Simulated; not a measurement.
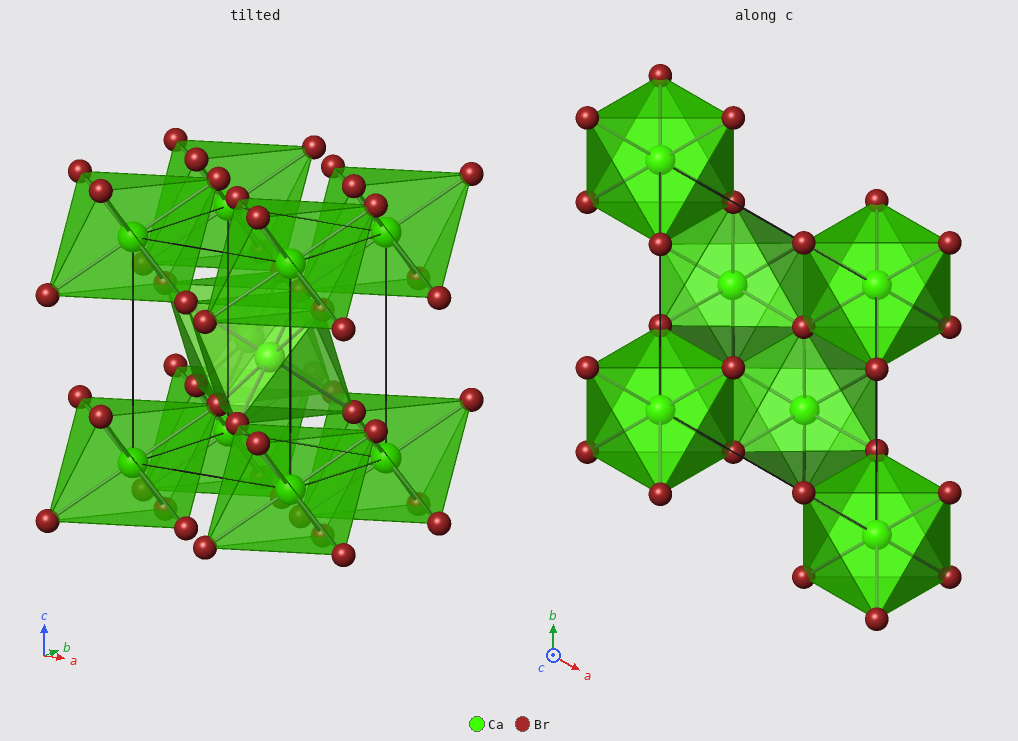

This polyhedral model is shown slightly off an axis and along the c axis. Atoms at the boundary of the conventional unit cell (the box) are drawn once for each face, edge or corner they touch. A few atoms beyond the faces are included. Cell: a = 7.30 Å, b = 7.30 Å, c = 6.51 Å, α = 90.00°, β = 90.00°, γ = 120.00°.

The initial geometry was a structure type filled with these elements by a generator (whether the compound takes this form wasn't checked). Earlier steps of the study may have refined or changed the cell and positions. A calculation with the program used it as input.

What structure is drawn here?

Answer. It has the composition CaBr2. The atoms follow space group P-31m (No. 162); the Bravais lattice is primitive hexagonal. In the cell are 3 Ca, 6 Br, which makes 3 formula units. The polyhedra are CaBr6 octahedra; they share corners and edges. Around each Ca lie six Br in an octahedral arrangement at about 2.9 Å. Around each Br lie three Ca at about 2.9 Å. The bonds build a three-dimensional framework.

Theory: DFT PBE, scalar-relativistic, plane waves, PAW. Numerical settings: an energy cutoff of 420 eV, 6×6×4 k-mesh, Gaussian smearing of 0.02 eV, no spin polarisation.

What is the band gap, if any?

Answer. An insulator at this level, with a gap of 4.51 eV, direct.

How are the electrons shared out in a Bader analysis?

Answer. Ca +1.53 to +1.56 e; Br -0.77 e.

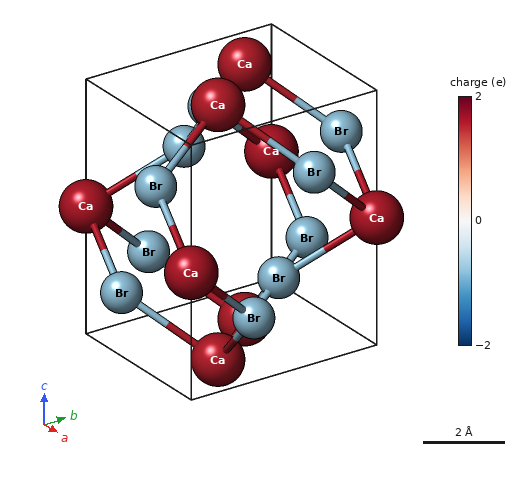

The atoms coloured by those charges. The run's cell of 9 atoms is drawn, so axes and origin can differ from the first picture.

Is this the optimised geometry for these settings?

Answer. Yes. All forces vanish to within 0.01 eV/Å. The pressure is 0.0 GPa, close to zero.

Run time: the PBE single point behind this (9 atoms in its input) needed 55 s on 4 threads of Arm Neoverse V1, with a peak memory of 1.5 GiB. The command was `dft run input.yaml --threads 4 --pin off --max-ram 8192MiB --backend cpu --events-out ev --progress --plain --runs-dir out`. The host was shared, so the time is rough. The program was a development build.
